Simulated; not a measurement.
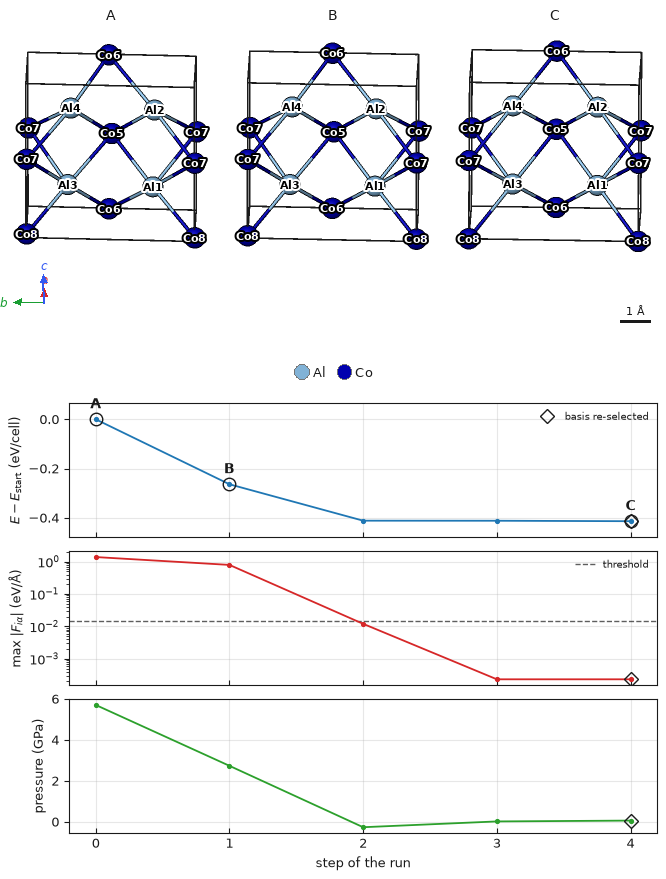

Frames of a relaxation of crystalline AlCo (built on the CuAu (L1_0)_123 type) (coarse preliminary run), marked on the history of the run. Style: ball-and-stick. Shown: the cell of the calculation, from a free direction.

These are results of DFT PBE, scalar-relativistic, plane waves, PAW, not measurements.

Input
```yaml
crystal:
  lattice:
    - [2.8409009855, 0.0199648579, -0.0426787123]
    - [0.0399297157, 5.6647977645, 0.0280166133]
    - [-0.0853574246, 0.0280166133, 5.6488501773]
  atoms:
    - { symbol: Al, position: [0.5151551733, 0.2514729471, 0.2438002211] }
    - { symbol: Al, position: [0.4996924411, 0.2408975622, 0.7458309721] }
    - { symbol: Al, position: [0.4956575932, 0.7575098919, 0.2495442696] }
    - { symbol: Al, position: [0.5043384503, 0.7396280004, 0.7446600824] }
    - { symbol: Co, position: [-0.0371045522, 0.5000505174, 0.4926510591] }
    - { symbol: Co, position: [0.9852769257, 0.5180025819, 0.9986640687] }
    - { symbol: Co, position: [0.0018110593, 0.9956082684, 0.5080186444] }
    - { symbol: Co, position: [0.0351729093, -0.0031697693, 0.0168306826] }
basis:
  ecutwfc: 420
kpoints:
  mp_grid: { grid: [8, 4, 4] }
hamiltonian:
  xc: pbe
scf:
  occupations: { method: gaussian, width: 0.1 }
output:
  forces: true
  stress: true
  eigenvalues: true
relax:
  adjacent_minimum: "off"
  f_tol: 0.015
  max_steps: 120
  cell: { stress_tol: 0.15 }
```

Launched with:
```bash
dft run input.yaml --threads 1 --pin off --max-ram 2560MiB --backend cpu --events-out ev --progress --plain --runs-dir out
```

What happens along the run?

Co8 moves most relative to the cell: 0.14 Å roughly along [−2 0 −1]. By element the largest moves are Co 0.14 Å, Al 0.07 Å. The drawn cell changes as follows: a 2.841 → 2.852 Å (+0.4 %), b 5.665 → 5.703 Å (+0.7 %), c 5.650 → 5.704 Å (+1.0 %), α 89.4° → 90.0°, β 91.7° → 90.0°, γ 89.2° → 90.0°; the volume changes by +2.1 %. Near-neighbour distances that change, for instance: Al3–Co8 2.256 → 2.469 Å, Al4–Co6 2.302 → 2.469 Å, Al2–Co6 2.597 → 2.470 Å, Al4–Co8 2.594 → 2.470 Å. The space group (tolerance 0.01 Å) goes from P1 (No. 1) to Pm-3m (No. 221). Over 3 accepted moves (4 points after the start) the energy falls by 0.414 eV per cell of the calculation. Largest force component: 1.4 eV/Å at the start, 0.00023 eV/Å at the end. Pressure: 5.70 GPa at the start and 0.06 GPa at the end. At 1 point the geometry stayed and the basis and grid were re-selected for the new cell (energy shift of 1.9 meV per cell of the calculation at most each time). Cost: 2.5 min on 1 thread of Intel(R) Xeon(R) Platinum 8259CL CPU @ 2.50GHz (Skylake/Cascade Lake) (shared host), peak memory 0.54 GiB. Energy changes below include the shifts from bases selected anew. From step 0 to 1: Co8 moves most (0.05 Å), volume +1.0 %, energy −0.264 eV per cell of the calculation. From step 1 to 4: Co8 moves most (0.09 Å), volume +1.1 %, energy −0.150 eV per cell of the calculation.

```
step  E − E(0), meV/atom  largest force component, eV/Å  pressure, GPa  volume, Å³/atom                      note
   0                0.00                         1.3852           5.70           11.360                          
   1              -32.96                         0.7922           2.73           11.470                          
   2              -51.44                         0.0120          -0.26           11.615                          
   3              -51.47                         0.0002           0.02           11.597                          
   4              -51.71                         0.0002           0.06           11.597  same geometry, new basis
```
